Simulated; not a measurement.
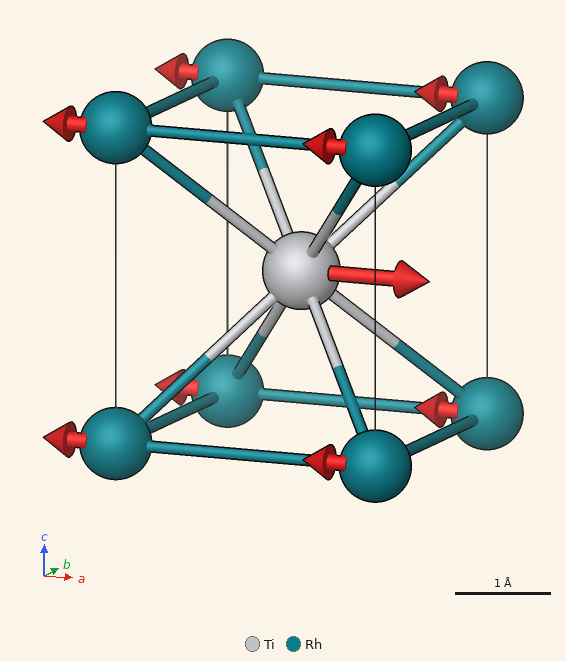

The lowest optical mode of crystalline TiRh (a generated structure), space group P4/mmm (No. 123), at the zone centre. Displacements are drawn as red arrows; their common scale and sign are arbitrary. The picture is a ball-and-stick view of the cell of the calculation, seen slightly off an axis.

Level of theory: DFT PBE, scalar-relativistic, plane waves, PAW.

Input file:
```yaml
crystal:
  lattice:
    - [2.9750141327, 0.0, 0.0]
    - [0.0, 2.9750141327, 0.0]
    - [0.0, 0.0, 3.3949405954]
  atoms:
    - { symbol: Ti, position: [0.5, 0.5, 0.5] }
    - { symbol: Rh, position: [0.0, 0.0, 0.0] }
basis:
  ecutwfc: 420
kpoints:
  mp_grid: { grid: [18, 18, 16] }
hamiltonian:
  xc: pbe
scf:
  occupations: { method: fermi_dirac, width: 0.15 }
output:
  eigenvalues: true
phonons:
  method: dfpt
  eigenvectors: true
```

Run as
```bash
dft run input.yaml --threads 1 --pin off --max-ram 2560MiB --backend cpu --events-out ev --progress --plain --runs-dir out
```

The frequencies depend somewhat on the k-mesh and the smearing.

> Is the structure stable against all modes at this point?

Yes: this softest mode has a real frequency, and so have all others here. That speaks for this wave vector alone: the rest of the zone isn't judged here. This is the E_u mode (doubly degenerate; one member of the set is drawn) at 173 cm⁻¹, the lowest optical level, infrared-active by symmetry. The Ti sublattice moves against the Rh sublattice, along a; the kinetic energy is shared as Ti 68 %, Rh 32 %. In this calculation the crystal has no gap, so free carriers would screen its infrared response.

Time and hardware: the PBE phonon run behind this needed 7.4 min of wall time on one thread of Intel Xeon at 2.5 GHz (Skylake/Cascade Lake), with a peak memory of 1.7 GiB. The host was shared with other jobs. The program was a development build.
